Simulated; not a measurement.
# Mg2Si (Fm-3m): how far a G0W0 gap depends on its settings, part 2 of 2

Plane waves. The steps go on from the part before.

## (7) Starting from r2SCAN

input.yaml

```yaml
crystal:
  lattice:
    - [0.0, 3.1689631864, 3.1689631864]
    - [3.1689631864, 0.0, 3.1689631864]
    - [3.1689631864, 3.1689631864, 0.0]
  atoms:
    - { symbol: Si, position: [0.0, 0.0, 0.0] }
    - { symbol: Mg, position: [0.25, 0.25, 0.25] }
    - { symbol: Mg, position: [0.75, 0.75, 0.75] }
kpoints:
  mp_grid: { grid: [4, 4, 4] }
hamiltonian:
  xc: r2scan
scf:
  occupations: { method: fixed }
gw:
  n_empty_bands: 239
  ecut_chi: 140
  qp_bands: [v2, c2]
  qp_kpoints: band_edges
  screening: { model: contour_deformation }
```

The run is started by

```sh
> dft run input.yaml --threads 2 --pin off --max-ram 3686MiB --backend cpu --events-out ev --progress --plain --runs-dir out
```

The log of the run (excerpt; [...] marks lines left out):

```text
Warning: RAYON_NUM_THREADS=2 ignored (pool sized by the plan → 2); use --threads N
[...]
Pseudopotentials: kind: paw
Pseudopotential: Si, paw, valence charge 4, recommended cutoff 500 eV (meta_gga), Si.paw
Pseudopotential: Mg, paw, valence charge 10, recommended cutoff 500 eV (meta_gga), Mg.paw
Functional definition: r2SCAN
[...]
Crystal: 3 atoms, lattice volume = 63.648 Å³
Basis set: ecut = 500 eV, 1639 PW (Γ), exchange–correlation on 144×144×144 points (64 copies of the dense FFT grid, shifted against one another)
Bands: 16, of which v1, the nominal top of the filled ones, is band 12 counted from 1 (11 counted from 0)
Symmetry: 48 space group operations
Space group: Fm-3m (ITA 225), of the structure as read, at distance tolerance 4.0e-5 Å
k-points: 8 of 64
[...]
     3    11      4.5877   -12.6576     1.3010   -10.9555  0.7429     4.1840     4.1865  root
     3    12      4.5877   -12.6576     1.3010   -10.9555  0.7429     4.1840     4.1865  root
     3    13      7.4570    -5.9834    -3.6649    -9.5446  0.7664     7.3534     7.3533  root
     3    14      7.9647    -4.5243    -3.8228    -8.1595  0.7656     7.7777     7.7771  root
     4    11      3.2569   -12.7025     1.7355   -10.5777  0.7243     2.8650     2.8676  root
     4    12      4.3644   -12.7945     1.4163   -10.9768  0.7400     3.9605     3.9631  root
     4    13      7.1892    -5.1982    -3.6230    -8.6672  0.7706     7.0355     7.0352  root
     4    14      9.4234    -5.4709    -4.1750    -9.4717  0.7491     9.2496     9.2492  root
     6    11      3.8569   -12.9514     1.6739   -10.8741  0.7324     3.4508     3.4535  root
     6    12      3.8569   -12.9514     1.6739   -10.8741  0.7324     3.4508     3.4535  root
     6    13      6.3181    -4.7174    -3.3852    -7.9171  0.7763     6.1329     6.1326  root
     6    14      6.6481    -6.0937    -3.4864    -9.4592  0.7700     6.5273     6.5271  root
```

Run time: 31 s. Hardware: 2 threads of Arm Neoverse V2, shared host; peak memory 0.61 GiB.

With 239 empty bands and 140 eV for the screening, the 4×4×4 mesh shows 0.42 eV for r2SCAN and 0.64 eV for the quasiparticles (+0.22 eV). The renormalisation factors Z of the two edge bands lie between 0.73 and 0.78.

## (8) A plasmon pole in place of the full frequency dependence

Edit input.yaml of step 7 so:

```diff
@@ -12,3 +12,3 @@
 hamiltonian:
-  xc: r2scan
+  xc: pbe
 scf:
@@ -20,2 +20,2 @@
   qp_kpoints: band_edges
-  screening: { model: contour_deformation }
+  screening: { model: godby_needs }
```

The run is started by

```sh
> dft run input.yaml --threads 2 --pin off --max-ram 3686MiB --backend cpu --events-out ev --progress --plain --runs-dir out
```

The log of the run (excerpt; [...] marks lines left out):

```text
Warning: RAYON_NUM_THREADS=2 ignored (pool sized by the plan → 2); use --threads N
[...]
[... 4 set-up lines as earlier in the session ...]
[...]
Crystal: 3 atoms, lattice volume = 63.648 Å³
Basis set: ecut = 420 eV, 1243 PW (Γ)
Bands: 16, of which v1, the nominal top of the filled ones, is band 12 counted from 1 (11 counted from 0)
[... 2 set-up lines as earlier in the session ...]
k-points: 8 of 64
[...]
SCF iter   1: F=—  HF=-4483.734351 eV  |F-HF|=—  |Δ(HF+E_count)|=         —  Δρ=2.36e-3  dr2=9.42e-3  ethr=1.77e-3  ⟨swp⟩=5.0  Hψ=589  notcnv=0  defer=9
[...]
     3    11      4.7186   -12.6020     1.2382   -10.8064  0.7481     4.1581     4.1613  root
     3    12      4.7186   -12.6020     1.2382   -10.8064  0.7481     4.1581     4.1613  root
     3    13      7.1816    -6.1537    -3.7883    -9.9191  0.7664     7.1588     7.1587  root
     3    14      7.7400    -4.6170    -3.9819    -8.4430  0.7709     7.5842     7.5840  root
     4    11      3.3779   -12.6687     1.6654   -10.4485  0.7411     2.8181     2.8231  root
     4    12      4.5087   -12.7400     1.3554   -10.8170  0.7456     3.9388     3.9411  root
     4    13      6.9535    -5.3325    -3.7595    -8.9832  0.7702     6.8448     6.8446  root
     4    14      9.1295    -5.5882    -4.3165    -9.8315  0.7571     9.0564     9.0563  root
     6    11      4.0243   -12.9032     1.6162   -10.6948  0.7423     3.4288     3.4321  root
     6    12      4.0243   -12.9032     1.6162   -10.6948  0.7423     3.4288     3.4321  root
     6    13      6.1502    -4.7866    -3.5228    -8.1127  0.7750     5.9538     5.9535  root
     6    14      6.3701    -6.3025    -3.5799    -9.8488  0.7684     6.3365     6.3365  root
```

Run time: 26 s. Hardware: 2 threads of Arm Neoverse V2, shared host; peak memory 0.56 GiB.

With 239 empty bands and 140 eV for the screening, the 4×4×4 mesh shows 0.17 eV for PBE and 0.49 eV for the quasiparticles (+0.32 eV). The renormalisation factors Z of the two edge bands lie between 0.74 and 0.77.

## (9) A finer mesh, 6×6×6

Edit input.yaml of step 8 so:

```diff
@@ -10,3 +10,3 @@
 kpoints:
-  mp_grid: { grid: [4, 4, 4] }
+  mp_grid: { grid: [6, 6, 6] }
 hamiltonian:
@@ -16,6 +16,6 @@
 gw:
-  n_empty_bands: 239
-  ecut_chi: 140
+  n_empty_bands: 103
+  ecut_chi: 80
   qp_bands: [v2, c2]
   qp_kpoints: band_edges
-  screening: { model: godby_needs }
+  screening: { model: contour_deformation }
```

The run is started by

```sh
> dft run input.yaml --threads 2 --pin off --max-ram 3686MiB --backend cpu --events-out ev --progress --plain --runs-dir out
```

The log of the run (excerpt; [...] marks lines left out):

```text
Warning: RAYON_NUM_THREADS=2 ignored (pool sized by the plan → 2); use --threads N
[...]
[... 4 set-up lines as earlier in the session ...]
[...]
Crystal: 3 atoms, lattice volume = 63.648 Å³
Basis set: ecut = 420 eV, 1243 PW (Γ)
Bands: 16, of which v1, the nominal top of the filled ones, is band 12 counted from 1 (11 counted from 0)
[... 2 set-up lines as earlier in the session ...]
k-points: 16 of 216
[...]
SCF iter   1: F=—  HF=-4483.878919 eV  |F-HF|=—  |Δ(HF+E_count)|=         —  Δρ=3.97e-3  dr2=2.65e-2  ethr=1.77e-3  ⟨swp⟩=5.0  Hψ=1177  notcnv=0  defer=25
[...]
     9    11      4.3115   -12.6144     1.4662   -10.7465  0.7187     3.9064     3.9098  root
     9    12      4.3115   -12.6144     1.4662   -10.7465  0.7187     3.9064     3.9098  root
     9    13      6.7361    -6.4287    -3.3880    -9.8940  0.7538     6.8135     6.8134  root
     9    14      6.8578    -4.8043    -3.4759    -8.2276  0.7576     6.8053     6.8052  root
    10    11      3.2367   -12.5135     1.9045   -10.2280  0.6980     2.8524     2.8557  root
    10    12      4.2193   -12.6694     1.5138   -10.7516  0.7170     3.8118     3.8153  root
    10    13      6.5563    -5.5046    -3.3629    -8.8620  0.7576     6.5508     6.5508  root
    10    14      7.8462    -5.9300    -3.7407    -9.7088  0.7434     7.8842     7.8842  root
    12    11      3.9978   -12.7487     1.6354   -10.7032  0.7125     3.5840     3.5877  root
    12    12      3.9978   -12.7487     1.6354   -10.7032  0.7125     3.5840     3.5877  root
    12    13      6.1402    -4.9673    -3.2373    -8.1354  0.7612     6.0710     6.0710  root
    12    14      6.3647    -6.4890    -3.2931    -9.8556  0.7550     6.4382     6.4382  root
```

It took 28 s on 2 threads of Arm Neoverse V2, shared host; peak memory 0.35 GiB.

With 103 empty bands and 80 eV for the screening, the 6×6×6 mesh shows 0.20 eV for PBE and 0.46 eV for the quasiparticles (+0.26 eV). The renormalisation factors Z of the two edge bands lie between 0.71 and 0.76.

## (10) Norm-conserving pseudopotentials

Edit input.yaml of step 9 so:

```diff
@@ -10,5 +10,6 @@
 kpoints:
-  mp_grid: { grid: [6, 6, 6] }
+  mp_grid: { grid: [4, 4, 4] }
 hamiltonian:
   xc: pbe
+  pseudopotentials: { kind: nc }
 scf:
@@ -16,4 +17,4 @@
 gw:
-  n_empty_bands: 103
-  ecut_chi: 80
+  n_empty_bands: 239
+  ecut_chi: 140
   qp_bands: [v2, c2]
```

The run is started by

```sh
> dft run input.yaml --threads 2 --pin off --max-ram 3686MiB --backend cpu --events-out ev --progress --plain --runs-dir out
```

The log of the run (excerpt; [...] marks lines left out):

```text
Warning: RAYON_NUM_THREADS=2 ignored (pool sized by the plan → 2); use --threads N
[...]
Pseudopotentials: kind: nc
Pseudopotential: Si, nc, valence charge 4, recommended cutoff 489.804952 eV (normal), Si.nc.paw
Pseudopotential: Mg, nc, valence charge 10, recommended cutoff 1142.878222 eV (normal), Mg.nc.paw
[... 1 set-up line as earlier in the session ...]
[...]
Crystal: 3 atoms, lattice volume = 63.648 Å³
Basis set: ecut = 1142.878222 eV, 5601 PW (Γ)
Bands: 16, of which v1, the nominal top of the filled ones, is band 12 counted from 1 (11 counted from 0)
[... 2 set-up lines as earlier in the session ...]
k-points: 8 of 64
[...]
SCF iter   1: F=—  HF=-3348.295078 eV  |F-HF|=—  |Δ(HF+E_count)|=         —  Δρ=3.18e-2  dr2=1.29e0  ethr=3.10e-3  ⟨swp⟩=5.0  Hψ=610  notcnv=0  defer=9
[...]
     3    11      4.6777   -12.5929     1.2809   -10.8080  0.7304     4.1701     4.1738  root
     3    12      4.6777   -12.5929     1.2809   -10.8080  0.7304     4.1701     4.1738  root
     3    13      7.1422    -6.1434    -3.7877    -9.9148  0.7546     7.1259     7.1259  root
     3    14      7.7025    -4.6255    -3.9491    -8.4610  0.7531     7.5891     7.5888  root
     4    11      3.3363   -12.6592     1.7344   -10.4492  0.7135     2.8569     2.8608  root
     4    12      4.4676   -12.7303     1.4016   -10.8179  0.7278     3.9526     3.9568  root
     4    13      6.9150    -5.3310    -3.7352    -8.9890  0.7591     6.8378     6.8377  root
     4    14      9.0923    -5.5860    -4.3229    -9.8358  0.7408     9.0192     9.0192  root
     6    11      3.9829   -12.8922     1.6747   -10.6944  0.7218     3.4545     3.4598  root
     6    12      3.9829   -12.8922     1.6747   -10.6944  0.7218     3.4545     3.4598  root
     6    13      6.1126    -4.7903    -3.4752    -8.1248  0.7644     5.9721     5.9720  root
     6    14      6.3303    -6.2893    -3.5797    -9.8395  0.7584     6.3008     6.3008  root
```

It took 72 s on 2 threads of Arm Neoverse V2, shared host; peak memory 0.83 GiB.

On its 4×4×4 mesh the gap goes from 0.17 eV (PBE) to 0.52 eV, a shift of +0.35 eV, with 239 empty bands and a screening cutoff of 140 eV. The renormalisation factors Z of the two edge bands lie between 0.72 and 0.76.

## (11) Results

This closing draws on all 2 parts.

| start | potentials | frequencies | empty bands | cutoff (eV) | mesh | Kohn-Sham gap (eV) | G0W0 gap (eV) |
| --- | --- | --- | --- | --- | --- | --- | --- |
| PBE | PAW | full | 103 | 80 | 4×4×4 | 0.17 | 0.43 |
| PBE | PAW | full | 239 | 140 | 4×4×4 | 0.17 | 0.52 |
| PBE | PAW | full | 439 | 210 | 4×4×4 | 0.17 | 0.55 |
| HSE06 | PAW | full | 239 | 140 | 4×4×4 | 0.57 | 0.69 |
| LDA | PAW | full | 239 | 140 | 4×4×4 | 0.11 | 0.49 |
| r2SCAN | PAW | full | 239 | 140 | 4×4×4 | 0.42 | 0.64 |
| PBE | PAW | pole | 239 | 140 | 4×4×4 | 0.17 | 0.49 |
| PBE | PAW | full | 103 | 80 | 6×6×6 | 0.20 | 0.46 |
| PBE | NC | full | 239 | 140 | 4×4×4 | 0.17 | 0.52 |

Gaps are those on each run's own mesh.

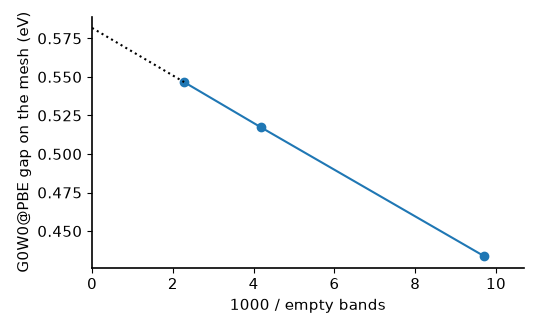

The gap against the inverse number of bands (the cutoff rises with it); dotted: a straight line through the last two points.

What this shows: With bands and cutoff raised together, from 103 bands at 80 eV to 439 at 210 eV, the gap moves by +0.11 eV, and on the last rung by +0.03 eV; extrapolated in 1/N from the last two rungs, the limit on this k mesh would lie near 0.6 eV. The starting point matters: against PBE, HSE06 gives +0.18 eV, LDA gives -0.03 eV, r2SCAN gives +0.12 eV. The plasmon pole changes the gap by -0.028 eV. Norm-conserving potentials change it by -0.002 eV. On the finer mesh the quasiparticle shift is +0.27 eV, against +0.27 eV on the coarse one.
